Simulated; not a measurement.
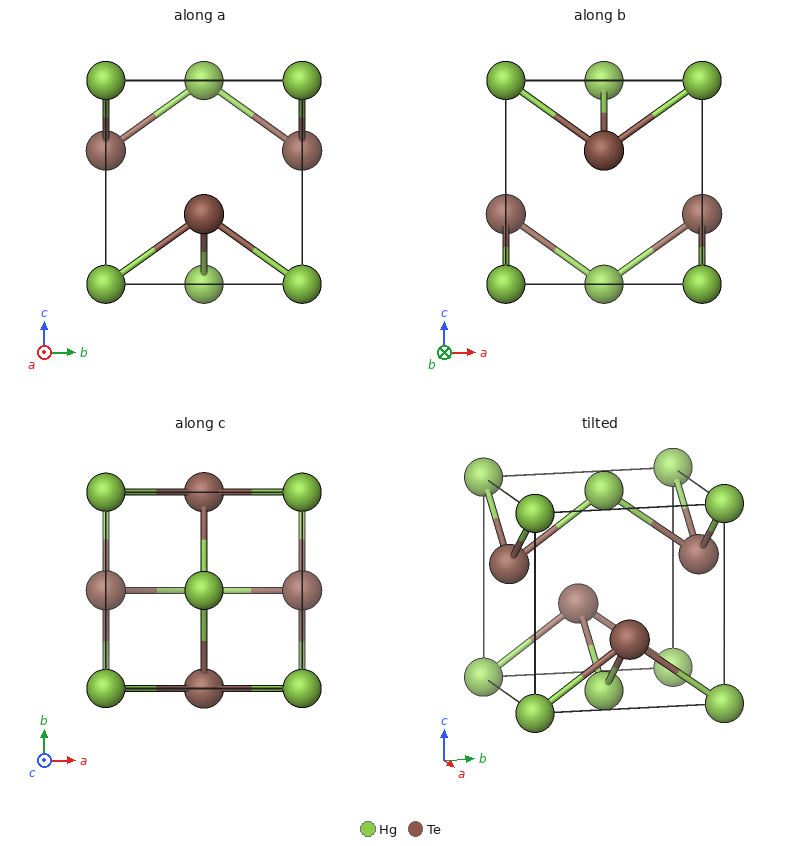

The figure gives a ball-and-stick picture of the atoms, viewed along the a axis, along the b axis, along the c axis and slightly off an axis. Atoms at the boundary of the conventional unit cell (the box) are drawn once for each face, edge or corner they touch.

Lattice parameters: a = 4.802 Å, b = 4.802 Å, c = 4.985 Å, α = 90.00°, β = 90.00°, γ = 90.00°. Put a along x and b in the xy plane.

Question: Set out the cell and atoms as a POSCAR file, with free fractional coordinates to two decimals.

Answer:
```
Hg Te
1.0
     4.802    0.000    0.000
     0.000    4.802    0.000
     0.000    0.000    4.985
Hg Te
2 2
Direct
  0.00 0.00 0.00
  0.50 0.50 0.00
  0.00 0.50 0.34
  0.50 0.00 0.66
```

It goes back to a structure type filled with these elements by a generator (whether the compound takes this form wasn't checked). Earlier steps of the study may have refined or changed the cell and positions. It was set up as input for a calculation with the program.

The PBE+D3(BJ) phonon run behind this was stopped at its time limit after 38 min of wall time on one thread of Arm Neoverse V1, with a peak memory of 2.1 GiB. The host was shared with other jobs. The program was a development build.
